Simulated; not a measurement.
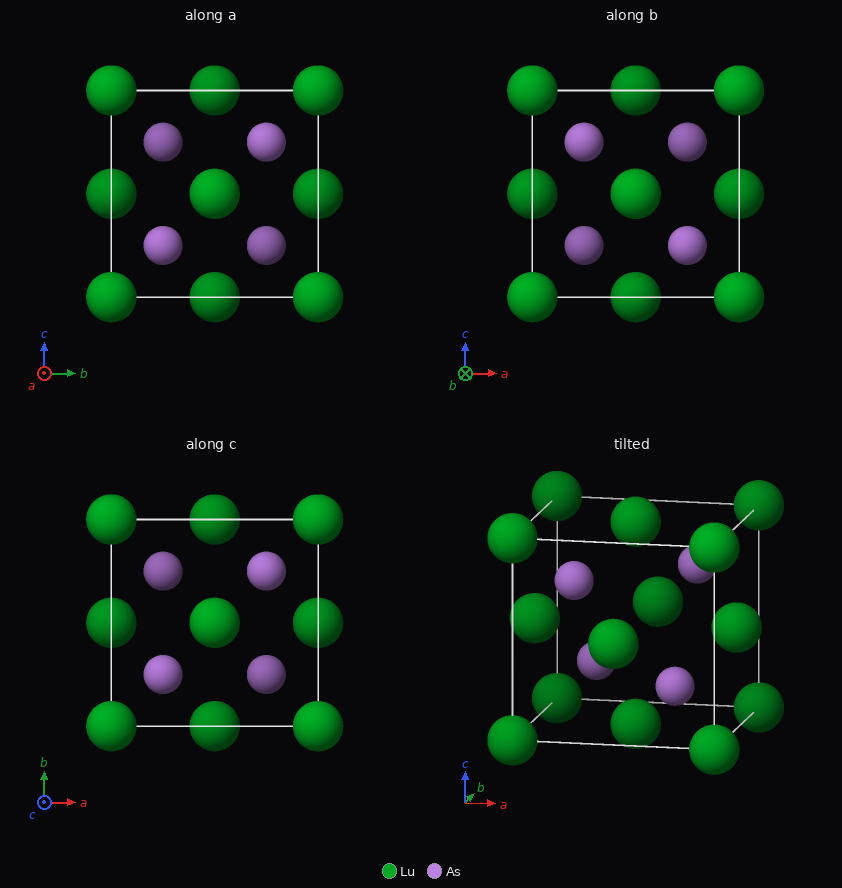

Structure drawing (spheres-only), viewed along the a axis, along the b axis, along the c axis and slightly off an axis. The edges of the conventional unit cell are marked.

Lattice parameters: a = 6.3511 Å, b = 6.3511 Å, c = 6.3511 Å, α = 90.000°, β = 90.000°, γ = 90.000°.

Q: Transcribe the picture into a CIF in P1 with every atom of the cell.

A:
```cif
data_structure
_symmetry_space_group_name_H-M 'P 1'
_symmetry_Int_Tables_number 1
_cell_length_a 6.3511
_cell_length_b 6.3511
_cell_length_c 6.3511
_cell_angle_alpha 90.000
_cell_angle_beta 90.000
_cell_angle_gamma 90.000
_cell_volume 256.18
loop_
_atom_site_label
_atom_site_type_symbol
_atom_site_fract_x
_atom_site_fract_y
_atom_site_fract_z
_atom_site_occupancy
Lu1 Lu 0.0000 0.0000 0.0000 1
As1 As 0.2500 0.2500 0.7500 1
Lu2 Lu 0.0000 0.5000 0.5000 1
As2 As 0.2500 0.7500 0.2500 1
Lu3 Lu 0.5000 0.0000 0.5000 1
As3 As 0.7500 0.2500 0.2500 1
Lu4 Lu 0.5000 0.5000 0.0000 1
As4 As 0.7500 0.7500 0.7500 1
```

The cell started as a structure type filled with these elements by a generator (whether the compound takes this form wasn't checked). The cell was then set to another volume. It went into a calculation with the program.

Timing: the PBE single point behind this (2 atoms in its input) took 5.2 s of wall time on 2 threads of Arm Neoverse V1, with a peak memory of 0.39 GiB. Launch command: `dft run input.yaml --threads 2 --pin off --max-ram 2662MiB --backend cpu --events-out ev --progress --plain --runs-dir out`. The host was shared with other jobs. The program was a development build.
